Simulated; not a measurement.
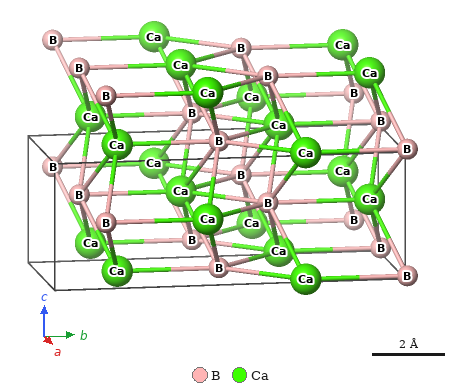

Solid CaB (a generated structure, set up in Cmcm), before the relaxation. The picture is a ball-and-stick view of the conventional cell (2 times the calculation's cell), repeated 2 × 1 × 2 with one cell outlined, seen slightly off an axis. Lengths and directions refer to the drawn axes.

The start is a swapped structure.

The calculation used an electronic-structure code, DFT, PAW plane waves, PBE.

Input file:
```yaml
crystal:
  lattice:
    - [-3.628705, 0.0, 0.0]
    - [0.0, -4.259784, 0.0]
    - [0.0, 2.129892, 5.009191]
  atoms:
    - { symbol: B, position: [0.75, 0.07, 0.14] }
    - { symbol: B, position: [0.25, 0.93, 0.86] }
    - { symbol: Ca, position: [0.75, 0.36, 0.72] }
    - { symbol: Ca, position: [0.25, 0.64, 0.28] }
  symmetry: { tolerance: 0.0003 }
kpoints:
  mp_grid: { grid: [7, 6, 6], shift: [0, 0, 0] }
magnetization:
  spin_polarized: false
scf:
  occupations: { method: fermi_dirac }
  lower_state_search: "off"
hamiltonian:
  pseudopotentials: { kind: paw }
  xc: pbe
basis:
  ecutwfc: 420
  fft_grid_basis: typed
relax:
  max_steps: 60
output:
  forces: true
  stress: true
  eigenvalues: true
  bader: true
  populations: true
  elf: true
  write_potential: true
  volumetric_format: npy
  dos:
    e_range: [-12, 8]
    de: 0.05
    projected: { site_lists: { B: [B], Ca: [Ca] } }
checkpoint:
  read: saved_state
```

Command:
```bash
dft run input.yaml --threads 2 --pin off --max-ram 2560MiB --backend cpu --events-out ev --progress --plain --runs-dir out
```

Question: Predict the outcome.

Answer: The largest moves, 0.42 Å, are those of B1 and B2. B2 goes along +b. By element the largest moves are B 0.42 Å, Ca 0.01 Å. The cell stays as it was. Among the contacts that change: B1–Ca3 2.905 → 3.332 Å, B1–B2 2.293 → 1.902 Å, B1–Ca3 (another image) 2.994 → 2.711 Å, B1–Ca4 2.884 → 3.009 Å. Bond angles that change, for instance: B2–Ca3–B2 151.9° → 136.9°, Ca4–B1–Ca4 151.9° → 136.9°, B1–Ca3–B1 90.7° → 103.5°. The space group stays Cmcm (No. 63). The energy falls by 307 meV per atom in 4 accepted moves (5 points after the start). The largest force component goes from 2.2 to 0.0018 eV/Å. The line search rejected the trial step at point 3 of the run, counted from 0.

Step by step:

```tsv
step	E − E(0), meV/atom	largest force component, eV/Å	note
0	0.00	2.2372	
1	-211.21	1.7406	
2	-305.75	0.1758	
3	-296.86	0.5531	rejected
4	-307.17	0.0252	
5	-307.20	0.0018
```

The structure at the end:

```
CELL_PARAMETERS angstrom
-3.62871 0.00000 0.00000
0.00000 -4.25978 0.00000
0.00000 2.12989 5.00919
ATOMIC_POSITIONS crystal
B 0.75000 0.02852 0.05705
B 0.25000 0.97148 0.94295
Ca 0.75000 0.36107 0.72214
Ca 0.25000 0.63893 0.27786
```

The end point in the same view:

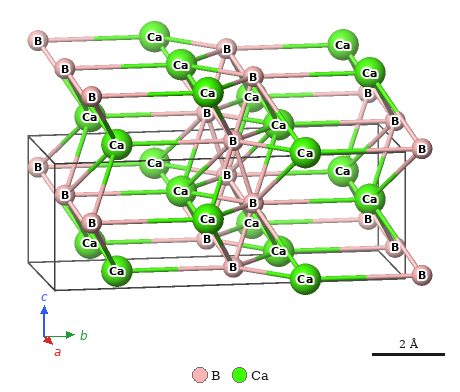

The run behind this (4 atoms in its input) needed 27 s on 2 threads of Arm Neoverse V1, with a peak memory of 0.38 GiB. The host was shared, and the program was a development build.
